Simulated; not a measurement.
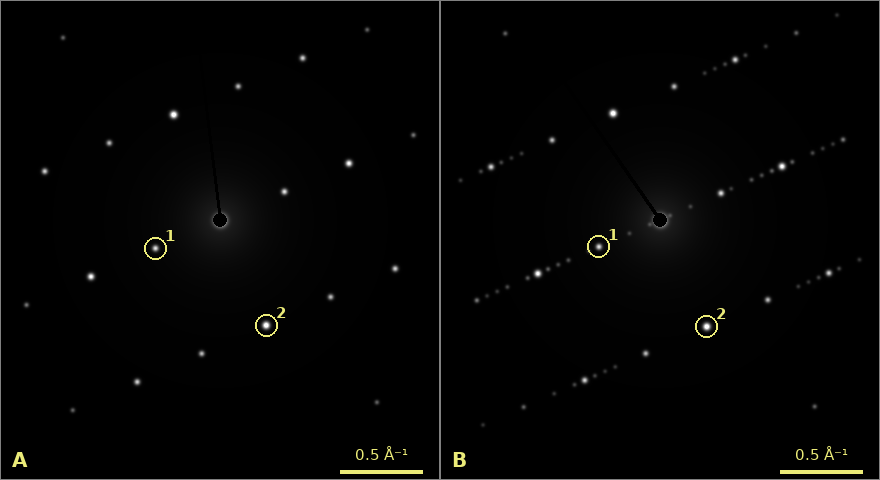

Kinematic electron diffraction patterns (300 kV, B = 0.5 Å², same scale) along [1-10] of the run's own cell, for the start and the end of one relaxation of LiF with DFT PBEsol, scalar-relativistic, plane waves, PAW. k mesh 9×9×2. The start is a generated model structure, and the relaxation ends in the nearest stationary point of its symmetry, not necessarily the ground state. Spot 1 is 0 0 -6 and spot 2 is 1 1 0 in both.

Start structure:

```yaml
crystal:
  lattice:
    - [2.83403, 0.00000, 0.00000]
    - [-1.41702, 2.45434, 0.00000]
    - [0.00000, 0.00000, 13.88384]
  atoms:
    - { symbol: Li, position: [0.00000, 0.00000, 0.00000] }
    - { symbol: F, position: [0.66667, 0.33333, 0.08333] }
    - { symbol: Li, position: [0.33333, 0.66667, 0.16667] }
    - { symbol: F, position: [0.00000, 0.00000, 0.25000] }
    - { symbol: Li, position: [0.66667, 0.33333, 0.33333] }
    - { symbol: F, position: [0.00000, 0.00000, 0.41667] }
    - { symbol: Li, position: [0.33333, 0.66667, 0.50000] }
    - { symbol: F, position: [0.00000, 0.00000, 0.58333] }
    - { symbol: Li, position: [0.66667, 0.33333, 0.66667] }
    - { symbol: F, position: [0.00000, 0.00000, 0.75000] }
    - { symbol: Li, position: [0.33333, 0.66667, 0.83333] }
    - { symbol: F, position: [0.66667, 0.33333, 0.91667] }
```

Which pattern belongs to the start structure, and which to the relaxed one?

A is the start: its cell gives d(1) = 2.314 Å, d(2) = 1.417 Å and an angle of 90.0°. B is the relaxed structure, with d(1) = 2.445 Å (+5.6 %), d(2) = 1.399 Å (-1.3 %) and 90.0°.

Name reflections whose intensity changes strongly on relaxation.

0 0 11 comes into sight.

What did the relaxation do to the structure and the energy?

The volume changed by +3.0 % to 8.29 Å³ an atom; with the mean shift removed, the atoms moved by up to 0.09 Å relative to the cell; the space group stayed P-6m2 (No. 187); the free energy fell by 29 meV an atom. Relaxed cell: a = 2.798 Å, b = 2.798 Å, c = 14.667 Å, α = 90.00°, β = 90.00°, γ = 120.00°.

The PBEsol cell relaxation behind this (12 atoms in its input) took 63 s of wall time on one thread of Intel Xeon Platinum 8375C (Ice Lake), with a peak memory of 0.43 GiB. Command: `dft run input.yaml --threads 1 --pin off --max-ram 2560MiB --backend cpu --events-out ev --progress --plain --runs-dir out`. The host was shared with other jobs. The program was a development build.
